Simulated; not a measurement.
## Single-point calculation, with input and output: MoSe₂

System: MoSe₂ (3 atoms in the cell).
Method: DFT, LDA, plane waves, PAW, no spin polarisation.

The structure was built on a prototype by a generator. The geometry comes from this level: r2scan-rvv10. It belongs to a series of runs on one base structure; here: drawn settings. Figures and captions count atoms from 1; the log counts them from 0 in places.

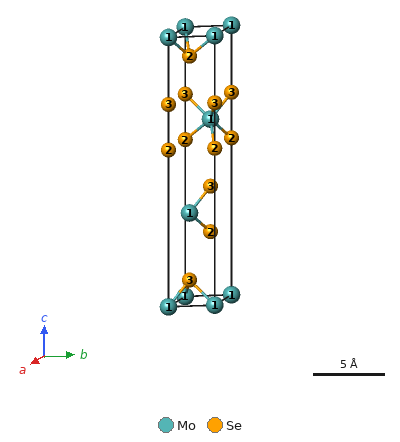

Fig. 1: The structure as given in the input (ball-and-stick view of the cell 3 times as large as that of the calculation, set on its symmetry axes, seen slightly off an axis; atoms are numbered from 1 in the order of the input). An atom can appear more than once, as a periodic image. Near neighbours in the periodic cell (some may lie outside the picture): Mo has 6 Se at 2.53 Å; Se has 3 Mo at 2.53 Å.

### The input
```yaml
crystal:
  lattice:
    - [1.6541560066, 0.9550274157, 6.5331238605]
    - [-1.6541560066, 0.9550274157, 6.5331238605]
    - [0.0, -1.9100548314, 6.5331238605]
  atoms:
    - { symbol: Mo, position: [-2.18107e-05, -2.18107e-05, -2.18107e-05] }
    - { symbol: Se, position: [0.4178292491, 0.4178292491, 0.4178292491] }
    - { symbol: Se, position: [0.2488592284, 0.2488592284, 0.2488592284] }
kpoints:
  mp_grid: { grid: [8, 8, 8] }
hamiltonian:
  xc: lda
scf:
  occupations: { method: fixed }
output:
  optics:
    e_range: [0.5, 10]
    de: 0.1
    sigma: 0.05
    scissors: 1.5
    scheme: fermi_dirac
    bands: { spectra_wanted_up_to: 10 }
    kdotp_interpolation: "off"
  write_density: true
  write_potential: true
  elf: true
  volumetric_format: npy
```

Machine: 4 threads of Arm Neoverse V1, 24 GiB of memory available, shared host.

Launched with:
```bash
dft run input.yaml --threads 4 --pin off --max-ram 3686MiB --backend cpu --events-out ev --progress --plain --runs-dir out
```

### Log
```
basis.fft_grid_basis auto: the FFT boxes are laid along the combinations [[1, -1, 0], [0, 1, 0], [0, -1, 1]] of the cell's own vectors, 3.308, 6.807 and 3.308 Å long. The dense box has 24×48×24 points. Along the cell's own vectors, as sized, it would have 48×48×48, 4.00 times as many. Of the 6 symmetry operations that the crystal satisfies within crystal.symmetry.tolerance (time reversal apart; of a slab, those that keep its plane) the dense box along the cell's own vectors carries 6, and the one as laid loses 4 of those. basis.fft_grid_basis: typed keeps the cell's own vectors: state it where this run's energies or levels are differenced outside the engine with another run's, or held beside a run that keeps those vectors. Those combinations have planes normal to reciprocal vector 3, as the cell's own vectors have. Each planar average written beside output.write_density, output.write_potential has a row for each plane of the box: 24. The volumetric files lie along those combinations, not along the cell's own vectors: a cube or XSF file states them, and fields.json those of NumPy files.
Engine: dft, aarch64-unknown-linux-gnu
Pseudopotentials: kind: paw
Pseudopotential: Mo, paw, valence charge 14, recommended cutoff 420 eV (normal), Mo.paw
Pseudopotential: Se, paw, valence charge 16, recommended cutoff 420 eV (normal), Se.paw
Functional definition: SPW92
  exchange = slater_x
  correlation = pw_c
Crystal: 3 atoms, lattice volume = 61.925 Å³
Basis set: ecut = 420 eV, 1239 PW (Γ), FFT grids on a1−a2, a2, −a2+a3
Bands: 28, of which v1, the nominal top of the filled ones, is band 23 counted from 1 (22 counted from 0)
Symmetry: 6 space group operations
Space group: R3m (ITA 160), of the structure as read, at distance tolerance 4.0e-5 Å
k-points: 65 of 512 (time reversal used)
Non-local potential: Mo, projectors of the file, l = 0: 3, l = 1: 2, l = 2: 2, l = 3: 1
Non-local potential: Se, projectors of the file, l = 0: 2, l = 1: 2, l = 2: 3, l = 3: 1
PAW form: soft (Blöchl's): semilocal exchange-correlation on the pseudo side does not see the compensation charge
PAW frozen core: Mo, regenerated for the run's functional, and the local potential with it (the file was generated under x = pbe(κ = 0.804, μ = 0.2195149727645171), c = pbe(β = 0.06672455060314922))
PAW frozen core: Se, regenerated for the run's functional, and the local potential with it (the file was generated under x = pbe(κ = 0.804, μ = 0.2195149727645171), c = pbe(β = 0.06672455060314922))
PAW one-centre angular grid: Mo, 590 points (default); XC on 64 Gauss nodes
PAW one-centre angular grid: Se, 590 points (default); XC on 64 Gauss nodes
Initial density: superposition of atomic densities (neutral atoms: chi_scale 0, normalization atom), corrected by the library's trained network
Initial wavefunctions: pseudopotential atomic-orbital guess
Functional: x = slater, c = lda
SCF iter   1: F=—  HF=-15611.516819 eV  |F-HF|=—  |Δ(HF+E_count)|=         —  Δρ=7.23e-3  dr2=1.79e-2  ethr=1.77e-3  ⟨swp⟩=4.6  Hψ=6211  notcnv=0  defer=158
preconditioner: auto → Resta (q_TF=auto, 2.596 Å⁻¹)  ε∞=6.5  [insulator: Δε(μ)=0.951 eV  Ē_g=8.549 eV  n_scr=22 (ndim 8)  ℏωp=20.0 eV  f_vac=0.056  ε∞_Penn≈6.5]
SCF iter   2: F=—  HF=-15611.517140 eV  |F-HF|=—  |Δ(HF+E_count)|=   3.22e-4  Δρ=3.76e-3  dr2=4.35e-3  ethr=3.89e-5  ⟨swp⟩=2.0  Hψ=2923  notcnv=0  defer=195
SCF iter   3: F=—  HF=-15611.517206 eV  |F-HF|=—  |Δ(HF+E_count)|=   6.55e-5  Δρ=2.01e-3  dr2=1.21e-3  ethr=9.46e-6  ⟨swp⟩=2.6  Hψ=2458  notcnv=0  defer=195
SCF iter   4: F=—  HF=-15611.517265 eV  |F-HF|=—  |Δ(HF+E_count)|=   5.89e-5  Δρ=2.57e-4  dr2=2.72e-5  ethr=2.63e-6  ⟨swp⟩=2.1  Hψ=2314  notcnv=0  defer=160
SCF iter   5: F=—  HF=-15611.517267 eV  |F-HF|=—  |Δ(HF+E_count)|=   1.93e-6  Δρ=8.93e-5  dr2=7.38e-6  ethr=5.92e-8  ⟨swp⟩=2.5  Hψ=3098  notcnv=0  defer=65
SCF iter   6: F=—  HF=-15611.517268 eV  |F-HF|=—  |Δ(HF+E_count)|=   9.32e-7  Δρ=1.88e-5  dr2=4.71e-7  ethr=1.60e-8  ⟨swp⟩=2.6  Hψ=2917  notcnv=0  defer=65
SCF iter   7: F=—  HF=-15611.517268 eV  |F-HF|=—  |Δ(HF+E_count)|=   1.33e-7  Δρ=6.70e-6  dr2=6.92e-8  ethr=1.02e-9  ⟨swp⟩=2.0  Hψ=3146  notcnv=0  defer=65
SCF iter   8: F=—  HF=-15611.517268 eV  |F-HF|=—  |Δ(HF+E_count)|=   1.52e-8  Δρ=2.52e-6  dr2=8.22e-9  ethr=1.51e-10  ⟨swp⟩=2.0  Hψ=3185  notcnv=0  defer=65
SCF iter   9: F=—  HF=-15611.517268 eV  |F-HF|=—  |Δ(HF+E_count)|=   1.05e-9  Δρ=8.66e-7  dr2=4.88e-10  ethr=1.79e-11  ⟨swp⟩=2.0  Hψ=3097  notcnv=0  defer=65
SCF iter  10: F=—  HF=-15611.517268 eV  |F-HF|=—  |Δ(HF+E_count)|=  2.69e-10  Δρ=1.95e-7  dr2=2.94e-11  ethr=1.06e-12  ⟨swp⟩=2.0  Hψ=2149  notcnv=0  defer=65
SCF iter  11: F=-15611.517268 eV  HF=-15611.517268 eV  |F-HF|=0.00e0  |Δ(HF+E_count)|=  1.46e-11  Δρ=5.90e-8  dr2=2.29e-12  ethr=1.00e-12  ⟨swp⟩=9.1  Hψ=6100  notcnv=0
SCF 1 converged in 11 iterations: F = -15611.517268 eV  dr2 = 2.29e-12
  greatest PAW one-centre occupation: 1.000 electrons in one spin orbital (limit 2), on the Se atom at site 1 (counted from 0), in its partial waves of l = 2
```

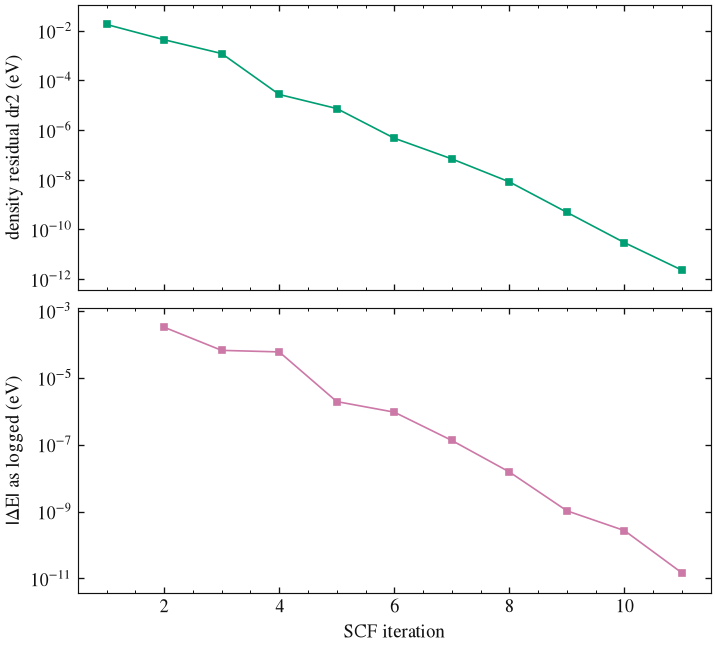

Fig. 2: Convergence of the self-consistent field: density residual dr2 and size of the energy change against the SCF iteration. The residual falls at every step.

```
NSCF: frozen V_eff on 65 k-points
NSCF: frozen V_eff on 1 k-points
NSCF: frozen V_eff on 1 k-points
NSCF: frozen V_eff on 1 k-points
SCF converged after 11 iterations
Free energy (F): -15611.517268 eV
Harris-Foulkes:  -15611.517268 eV  (|F-HF|=0.00e0)
Internal energy: -15611.517268 eV  (E = F + TS)
E sigma→0 (E₀):  -15611.517268 eV
Fermi energy:    11.752411 eV
--- Per-component energies (eV) ---
  E_band       = -847.689588
  E_kinetic    = 680.555195
  E_local      = -6085.460475  (includes V_loc(G=0)·N_el)
  E_nonlocal   = -1029.598656
  E_hartree    = 2867.377204
  E_xc         = -390.447928
  E_vxc        = -426.729893  (∫ρ·V_xc dr)
  E_paw        = -6743.758732  (= ΣΔE_a)
  E_vpaw       = 278.791035  (= ΣTr[D̂ρ^β])
  E_aug_tail   = -0.001181  (compensation charges beyond the density's cutoff)
  E_ewald      = -4915.090236
  E_core_change = 4.907541  (= ΣΔE_core)
  E_smearing   = -0.000000  (= −TS)
  E_closure    = 0.000000  (closes the sum)
  Σ components = -15611.517268   (vs F -15611.517268, Δ=0.00e0)
--- Band table (eV; the first three rows and the last of 65) ---
  k-point 0: bands = ["-49.3213", "-36.1660", "-36.1660", "-36.1643", "-36.1643", "-36.1315", "-36.1315", "-36.1282", "-36.1282", "-36.1176", "-36.1131", "-23.5353", "-23.3513", "-23.3513", "-3.0587", "-1.7203", "5.3638", "9.1665", "9.1665", "10.1431", "10.1431", "10.6925", "10.9040", "14.1374", "14.1374", "14.5279", "14.5279", "16.7439"]
  k-point 1: bands = ["-49.3180", "-36.1660", "-36.1654", "-36.1643", "-36.1637", "-36.1317", "-36.1316", "-36.1284", "-36.1283", "-36.1173", "-36.1128", "-23.5270", "-23.3893", "-23.3599", "-2.8455", "-1.6242", "5.6324", "8.6512", "9.3806", "9.3808", "9.8124", "10.6882", "11.1100", "13.6168", "13.8757", "14.2284", "14.4342", "17.7869"]
  k-point 2: bands = ["-49.3101", "-36.1659", "-36.1642", "-36.1640", "-36.1623", "-36.1320", "-36.1318", "-36.1289", "-36.1285", "-36.1166", "-36.1121", "-23.5069", "-23.4800", "-23.3807", "-2.2734", "-1.3689", "6.2091", "7.6198", "8.2126", "9.1812", "9.9300", "10.4139", "10.5262", "12.9144", "13.6944", "14.3546", "14.8779", "18.4995"]
  k-point 64: bands = ["-49.3213", "-36.1660", "-36.1660", "-36.1643", "-36.1643", "-36.1316", "-36.1316", "-36.1282", "-36.1282", "-36.1175", "-36.1132", "-23.5353", "-23.3513", "-23.3513", "-2.8136", "-2.0921", "6.3997", "8.4626", "9.1504", "9.1504", "10.1706", "10.1706", "11.7524", "14.2504", "14.2504", "14.3851", "14.3851", "17.3327"]
```

### File v_z.tsv
```
# z_ang	v_es[eV]	v_tot[eV]
# format = dft-planar-average/11
# xc	lda
# density_cutoff_ev	1680
# datasets	Mo=:simpson_from_first_knot:soft:shift=-1654400	Se=:simpson_from_first_knot:soft:shift=-2261459
# lattice	1.654156007	0.955027416	6.533123860
# lattice	-1.654156007	0.955027416	6.533123860
# lattice	0.000000000	-1.910054831	6.533123860
# sites	3
# site	42	0.000000000	0.000000000	-0.000427476
# site	34	0.000000000	0.000000000	8.189190711
# site	34	0.000000000	0.000000000	4.877484489
0.000000	4.083874e0	-7.118767e0
0.283609	3.541355e0	-8.013739e0
0.567218	3.370462e0	-8.492998e0
0.850827	3.446682e0	-8.656688e0
1.134436	3.777671e0	-8.474842e0
1.418045	4.393941e0	-7.910742e0
1.701654	5.207036e0	-7.063042e0
1.985263	6.046718e0	-6.114492e0
2.268872	6.781690e0	-5.203276e0
2.552481	7.382525e0	-4.362837e0
2.836090	7.914768e0	-3.533124e0
3.119699	8.482660e0	-2.618334e0
3.403308	9.154436e0	-1.561522e0
3.686917	9.890058e0	-4.229237e-1
3.970526	1.053715e1	6.088205e-1
4.254135	1.096549e1	1.359287e0
4.537744	1.117233e1	1.789695e0
4.821353	1.113164e1	1.851816e0
5.104962	1.071723e1	1.409368e0
5.388571	9.877621e0	4.145594e-1
5.672180	8.751781e0	-9.731856e-1
5.955789	7.525923e0	-2.535073e0
6.239398	6.262660e0	-4.174323e0
6.523007	5.046543e0	-5.777964e0
```

### File optics_head.txt
```
# E[eV]	eps2_xx	eps2_yy	eps2_zz	eps2_xy	eps2_xz	eps2_yz	eps1_xx	eps1_yy	eps1_zz	eps1_xy	eps1_xz	eps1_yz	loss_summed_bands_xx	loss_summed_bands_yy	loss_summed_bands_zz	eps1_completed_xx	eps1_completed_yy	eps1_completed_zz	eps2_completed_xx	eps2_completed_yy	eps2_completed_zz	loss_completed_xx	loss_co
# format = dft-optics/6
# eps_inf(xx yy zz) = 12.549455 12.549455 8.857526
# eps_inf_bands = all
# eps_inf_summed_bands(xx yy zz) = 12.420460 12.420460 8.737465
# eps_inf_completed(xx yy zz) = 12.549455 12.549455 8.857526
# k_sum = mesh_points (output.optics.kdotp_interpolation: off)
# eps_inf_relative_error = 0.0242
# f_sum_n_eff(xx yy zz) = 20.609032 20.609032 20.912484 of n_electrons = 46.000000
# f_sum_n_eff_momentum_only(xx yy zz) = 18.882022 18.882022 19.021548
# loss_f_sum_n_eff(xx yy zz) = 25.182141 25.182141 24.812904
# perfect_screening_sum(xx yy zz) = 0.919488 0.919488 0.885550
# perfect_screening_sum_on_rows(xx yy zz) = 0.672830 0.672830 0.870940
# the maxima of the summed bands' own loss function (the loss_summed_bands columns) are measured between the rows too: peak_sampling_summed_bands says what part of their heights the rows count for, and missed_extrema_summed_bands lists those of which they count for under four fifths, the half width
# peak_sampling_summed_bands_xx(least_part_sampled least_sampled_at_ev n_extrema n_missed) = 9.335777e-1 9.77210084603127 17 0
# peak_sampling_summed_bands_yy(least_part_sampled least_sampled_at_ev n_extrema n_missed) = 9.335777e-1 9.772100846031268 17 0
# peak_sampling_summed_bands_zz(least_part_sampled least_sampled_at_ev n_extrema n_missed) = 8.740227e-1 7.046493969334134 17 0
# peak_sampling_completed and missed_extrema_completed say the same of the loss function that is bounded in the bands left out (the loss_completed columns), of its maxima between two points that are bounded alone
# peak_sampling_completed_xx(least_part_sampled least_sampled_at_ev n_extrema n_missed) = 9.078974e-1 9.76664898654832 17 0
# peak_sampling_completed_yy(least_part_sampled least_sampled_at_ev n_extrema n_missed) = 9.078974e-1 9.766648986548319 17 0
# peak_sampling_completed_zz(least_part_sampled least_sampled_at_ev n_extrema n_missed) = 8.665148e-1 7.045183349937779 17 0
# n_bands = 37
# n_bands_set_by = photon_energy
# the loss_summed_bands columns' heights are not shown to be converged in n_bands (drawn for output.optics.bands)
# valid_up_to_ev = 15.164218
# loss_band_truncation_warned_of = loss_summed_bands_xx loss_summed_bands_yy loss_summed_bands_zz
# least_direct_gap_ev = 1.702258e0 at k(fractional) = 0.000000 0.375000 -0.375000, k_point = 19, channel = 0, bands = 22 23 (counted from 0)
# evaluated_top_ev = 80.900000
# all_electron_strengths = true
# band_completion = completed
# the eps1, eps2 and loss_summed_bands columns, and eps_inf_summed_bands or eps1_interband_at_0, are the summed bands' own on every row. eps_inf is eps_inf_completed where that is given along all three axes. loss_summed_bands is the loss function of that eps1 and eps2 (beside carriers the total's).
# response = whole
# tolerance = 0.01
# method = lanczos_chains
# lanczos_steps = 9
# chains_run = together
# ended_by = wanted_rows_settled
# boundable_up_to_ev = 15.314213
# wanted_up_to_ev = 10.000000
# the run works to bound the rows up to wanted_up_to_ev and no higher ones, so that a peak of the completed columns over that energy may read nan with no warning: a higher spectra_wanted_up_to under output.optics.bands (a deck at auto types it in the place of auto) has the run work for it too
# bound_at_0(xx yy zz) = bounded bounded bounded
# rows_by_bound_xx(bounded bounds_too_wide limited_by_band_error limited_by_mesh_spread above_boundable_range not_finite) = 96 0 0 0 0 0
# rows_by_bound_yy(bounded bounds_too_wide limited_by_band_error limited_by_mesh_spread above_boundable_range not_finite) = 96 0 0 0 0 0
# rows_by_bound_zz(bounded bounds_too_wide limited_by_band_error limited_by_mesh_spread above_boundable_range not_finite) = 96 0 0 0 0 0
# bounded_ranges_ev_xx = 0.500000-10.000000
# bounded_ranges_ev_yy = 0.500000-10.000000
# bounded_ranges_ev_zz = 0.500000-10.000000
```

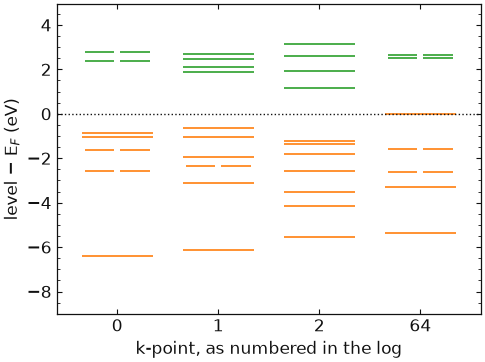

Fig. 3: Kohn–Sham levels near the Fermi level (dotted) at the few k-points that the log prints; levels within 0.02 eV of each other stand side by side. Among these points the highest filled and lowest empty levels are 1.16 eV apart; the gap on the full mesh, 0.95 eV, has an edge at a point that isn't printed.

### Results in brief

```json
{"quantity": "outcome", "value": "converged"}
{"quantity": "space group (tolerance 0.01 Å)", "value": "R3m (160)"}
{"quantity": "electrons treated", "value": "46"}
{"quantity": "free energy", "value": "−15611.5173 eV"}
{"quantity": "Fermi energy", "value": "11.752 eV"}
{"quantity": "gap on the k-point mesh", "value": "0.95 eV"}
{"quantity": "wall time", "value": "25 s (CPU time 96 s)"}
{"quantity": "peak memory", "value": "0.58 GiB"}
```

Settings chosen away from the usual ones: drawn settings.
